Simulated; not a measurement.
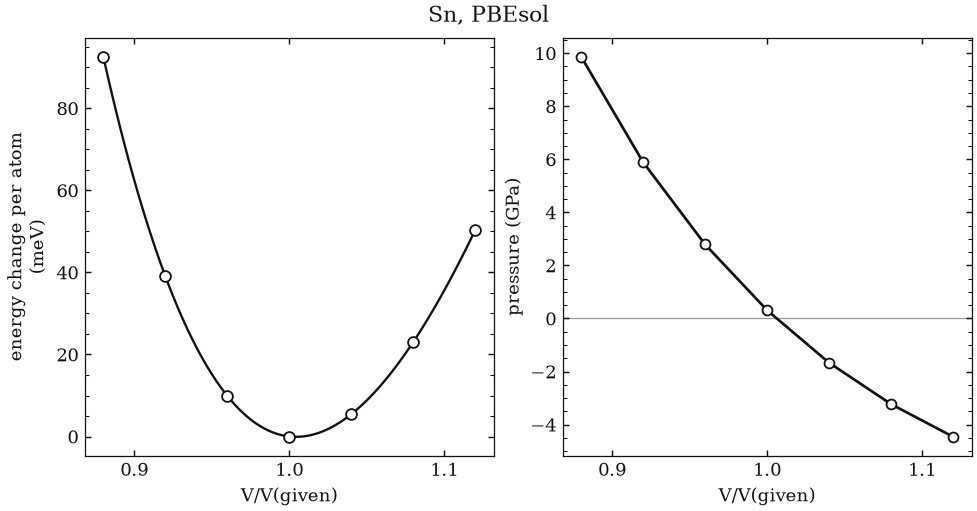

The figure shows the energy change per atom and pressure against V/V(given) for Sn, space group Pm-3m (No. 221).

Cell as given: a = 3.029 Å, b = 3.029 Å, c = 3.029 Å, α = 90.00°, β = 90.00°, γ = 90.00°; 1 atom.

Calculation: plane-wave DFT, scalar-relativistic PAW made under PBE with cores redone for the functional, no dispersion; the given relaxed cell is scaled uniformly, energy at zero smearing counts from the unscaled cell, pressure at the given Fermi-Dirac smearing is positive in compression. Level: PBEsol, no spin polarisation.

- wave cutoff: 420 eV
- smearing width: 0.1 eV
- k mesh: 12×12×12

V(given) is 27.79 Å³/atom.

How stiff is the solid, and where is its volume at rest?

A third-order Birch–Murnaghan fit gives V0 = 27.91 Å³/atom, B0 = 53.8 GPa and B′ = 4.8.

What does the pressure do across the range?

It falls from 9.87 GPa at V/V(given) 0.88 to −4.46 GPa at 1.12, and changes sign near 1.01.

Time and hardware: 7 timed runs behind this (PBEsol equation of state) needed 0.85 to 1 s of wall time each (median 0.98 s), on 2 threads (processor not recorded). The program was a development build.
